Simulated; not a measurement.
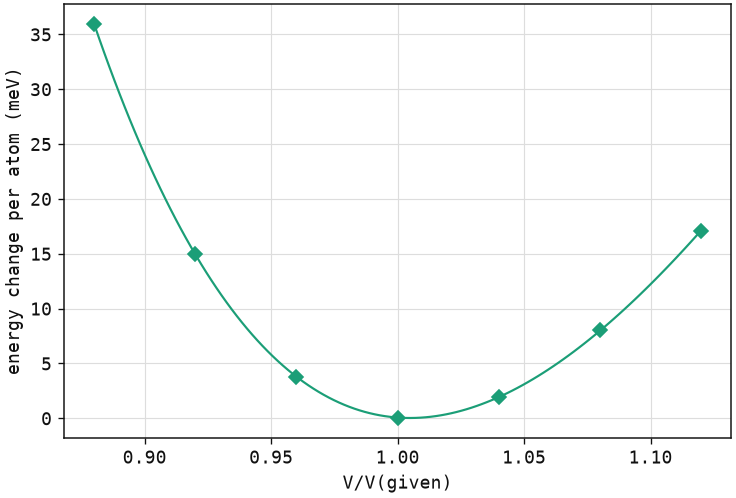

The plot gives the computed energy change per atom against V/V(given).

Computed with an electronic-structure code: plane-wave DFT, scalar-relativistic PAW made under PBE with cores redone for the functional, no dispersion; the given relaxed cell is scaled uniformly, energy at zero smearing counts from the unscaled cell, pressure at the given Fermi-Dirac smearing is positive in compression. Level: PBE, no spin polarisation.

### For which of these solids was it computed?
A. In, Fd-3m (No. 227), 38.1 Å³/atom
B. Cd, Fd-3m (No. 227), 37.3 Å³/atom
C. Pd, P6_3/mmc (No. 194), 15.4 Å³/atom

B, Cd: energy change per atom from 0.00 meV to 35.93 meV, V0 37.45 Å³/atom, B0 14.5 GPa. The others give: In, energy change per atom from 0.00 meV to 50.31 meV, V0 38.14 Å³/atom, B0 21.2 GPa; Pd, energy change per atom from 0 meV to 146 meV, V0 15.36 Å³/atom, B0 167 GPa.

Time and hardware: 21 timed runs behind this (PBE equation of state; inputs of 2 to 4 atoms) took 7.6 to 14 s of wall time each (median 10 s), on one thread (processor not recorded). The program was a development build.
